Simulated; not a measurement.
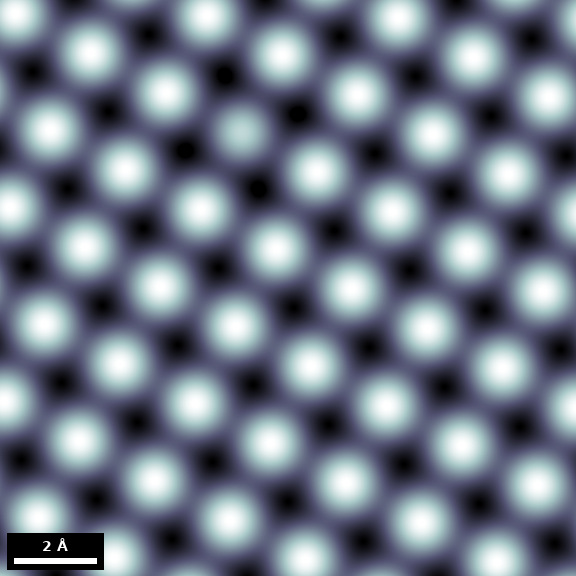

Dark-field STEM-like image of CuO (I4/mmm, No. 139) along [110]. Simulation: incoherent imaging, intensity Z^1.6 per atom, probe width 1.30 Å, thin sample. The probe carries 25 % of its weight in a tail 2.5 times as wide. The display is stretched by a gamma of 0.65; percentages refer to the linear signal.

The sample is 4 repeats (17.0 Å) thick. One point defect was put into the perfect crystal, without relaxing the atoms around it. Brightness is counted from the darkest point of the image. Host structure: coordinates from a relaxation with DFT, PAW plane waves, r2scan; the starting structure was generated, so it need not be a known form of this composition.

**Where is the defect (in Å from the left and the top edge), and what does its contrast suggest?**

At about 6 Å from the left and 3 Å from the top. The column is dimmer, which points to a vacancy or a lighter atom. The column holds 8 atoms (Cu + O) through the sample, and one Cu atom is missing, so its peak drops to about 75 % of that of its equals.

Cost: the run behind this (4 atoms in its input) needed 55 s of wall time on 2 threads (processor not recorded). Command: `dft run input.yaml --threads 2 --pin off --max-ram 4096MiB --backend cpu --events-out ev --progress --plain --runs-dir out`. The program was a development build.
